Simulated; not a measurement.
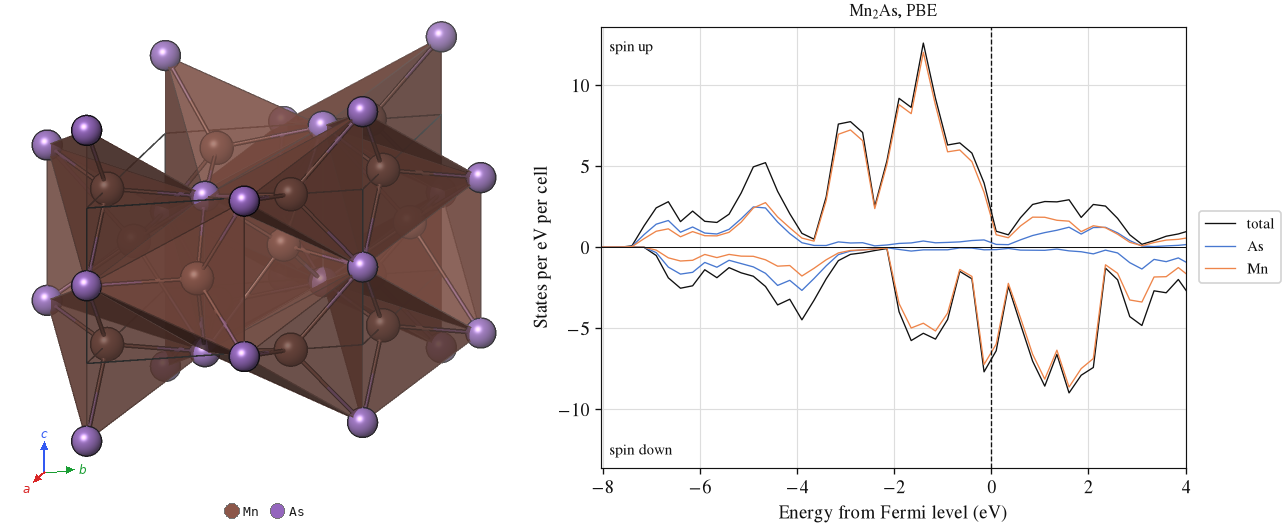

Density of states of Mn$_{2}$As, space group P321 (No. 150), 9 atoms in the cell, beside the structure. Level of theory: DFT with PBE, PAW plane waves, spin-polarised, 4×4×6 k mesh, 420 eV cutoff. Energies are counted from the Fermi level. The partial curves are projected on Löwdin-orthogonalised atomic shells. Spin-down states are drawn negative.

It is a metal. The density of states at the Fermi level isn't well fixed here: it changes fast, and within 0.3 eV it runs from 4 to 12 per eV and cell. By projected weight, the states within 0.3 eV of the Fermi level are Mn almost alone. The two spin channels differ: the cell has a net moment of 14.9 μB, with spin up in the majority.

This magnetic state lies 10 meV an atom above the lowest one found. The structure was built from a prototype or by substitution, so it need not be a known phase. The atoms aren't at rest in this cell (largest force 2.9 eV/Å), so the relaxed material can differ. The cell is at 12 GPa in this functional.

Timing: the run behind this (9 atoms in its input) took 70 s (wall time) on 2 threads of Arm Neoverse V2, with a peak memory of 0.78 GiB. Launch command: `dft run input.yaml --threads 2 --pin off --max-ram 5120MiB --backend cpu --events-out ev --progress --plain --runs-dir out`. The host was shared, and the program was a development build.
